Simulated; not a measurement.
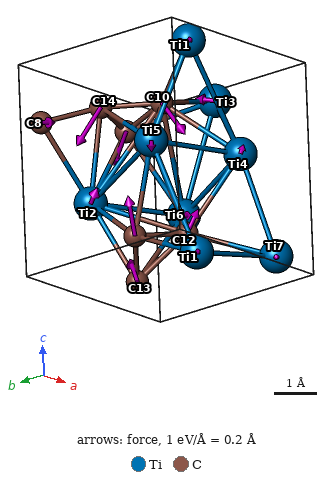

Starting geometry of an amorphous cell of composition TiC (coarse preliminary run) with the computed forces as purple arrows. Style: ball-and-stick. Shown: the cell of the calculation, reduced to other axes, from a free direction. Lengths and directions refer to the drawn axes.

Case: atoms packed at random at 1.00 times the crystal's volume.

Computed with an electronic-structure code, DFT PBE, scalar-relativistic, plane waves, PAW.

Input file:
```yaml
crystal:
  lattice:
    - [5.481398, 0.100159, -0.131408]
    - [0.100159, 5.080591, -0.188215]
    - [-0.131408, -0.188215, 5.123249]
  atoms:
    - { symbol: Ti, position: [0.9982957308, 0.6691960297, 0.1779868277] }
    - { symbol: Ti, position: [0.5844699329, 0.5871796219, 0.918935797] }
    - { symbol: Ti, position: [0.0599741423, 0.0313880859, 0.5656285798] }
    - { symbol: Ti, position: [0.427552666, 0.2361606484, 0.2402006263] }
    - { symbol: Ti, position: [0.4408539687, 0.7449580725, 0.3793952361] }
    - { symbol: Ti, position: [0.5759045537, 0.0963063746, 0.7397731679] }
    - { symbol: Ti, position: [0.9283307007, 0.1669729922, 0.0946928827] }
    - { symbol: C, position: [0.2644275077, 0.9038703705, 0.9495609158] }
    - { symbol: C, position: [0.2133618634, 0.3718466884, 0.8566465032] }
    - { symbol: C, position: [0.1685819626, 0.4630409988, 0.5406726453] }
    - { symbol: C, position: [0.8285858131, 0.6590292557, 0.5810414407] }
    - { symbol: C, position: [0.7780690166, 0.3786956691, 0.4839911409] }
    - { symbol: C, position: [0.9651620472, 0.461006822, 0.7457457127] }
    - { symbol: C, position: [0.1773566425, 0.6526109922, 0.7757720688] }
  symmetry: { detect: false }
basis:
  ecutwfc: 420
kpoints:
  mp_grid: { grid: [3, 3, 3], shift: [0.0, 0.0, 0.0] }
hamiltonian:
  xc: pbe
scf:
  occupations: { method: gaussian, width: 0.1 }
  lower_state_search: "off"
output:
  forces: true
  stress: true
  eigenvalues: true
relax:
  adjacent_minimum: "off"
  f_tol: 0.04
  max_steps: 70
  cell: { stress_tol: 0.3 }
```

Command:
```bash
dft run input.yaml --threads 2 --pin off --max-ram 4096MiB --backend cpu --events-out ev --progress --plain --runs-dir out
```

Is this structure relaxed? If not, where do the atoms go?

It isn't relaxed: the largest force vector, on C atoms, is 6.07 eV/Å. The final displacements have little in common with the starting forces (cosine between the two patterns 0.24). The largest move relative to the cell is that of C12, 1.79 Å roughly along [3 −1 1]. Largest moves by element: C 1.79 Å, Ti 1.12 Å. Cell: a 5.085 → 4.979 Å (−2.1 %), b 5.128 → 5.959 Å (+16.2 %), c 5.484 → 5.580 Å (+1.8 %), α 87.1° → 101.6°, β 87.8° → 80.6°, γ 85.7° → 88.0°. Volume +12.1 %. Some distances before and after: C12–C13 1.686 → 4.202 Å, Ti3–Ti5 4.984 → 2.742 Å, C11–C12 1.506 → 3.623 Å, Ti6–C13 2.879 → 4.560 Å. New near contacts form: Ti1–C13 (another periodic image) (3.19 → 2.36 Å), Ti1–Ti3 (3.92 → 3.05 Å), Ti1–Ti4 (3.78 → 3.01 Å), Ti2–Ti4 (3.67 → 3.05 Å). Near contacts open: C10–C14 (1.49 → 2.46 Å), C11–C12 (1.51 → 3.62 Å), C9–C13 (1.51 → 2.50 Å), Ti1–C13 (2.39 → 3.65 Å). Bond angles that change, for instance: Ti3–C12–Ti5 176.2° → 72.4°, Ti1–C14–C13 73.1° → 147.1°, C9–C14–C13 59.3° → 115.2°. After 32 accepted moves (37 points after the start) the energy has fallen by 15.076 eV per cell of the calculation. Largest force component: 5.2 eV/Å at the start, 0.037 eV/Å at the end. Pressure: 15.19 GPa at the start and −0.03 GPa at the end. The line search rejected the trial steps at points 10, 32, 35 of the run, counted from 0. At 2 points the geometry stayed and the basis and grid were re-selected for the new cell (energy shift of 0.394 eV per cell of the calculation at most each time).

Limits of the set-up: the k-point mesh may be coarse for a cell with partly filled bands; the periodic images lie only 5.1 Å apart, so the values are limited by the cell's size.

Timing: the PBE cell relaxation behind this (14 atoms in its input) needed 3.2 min of wall time on 2 threads of Intel Xeon 6975P-C (Granite Rapids). The host was shared with other jobs. The program was a development build.
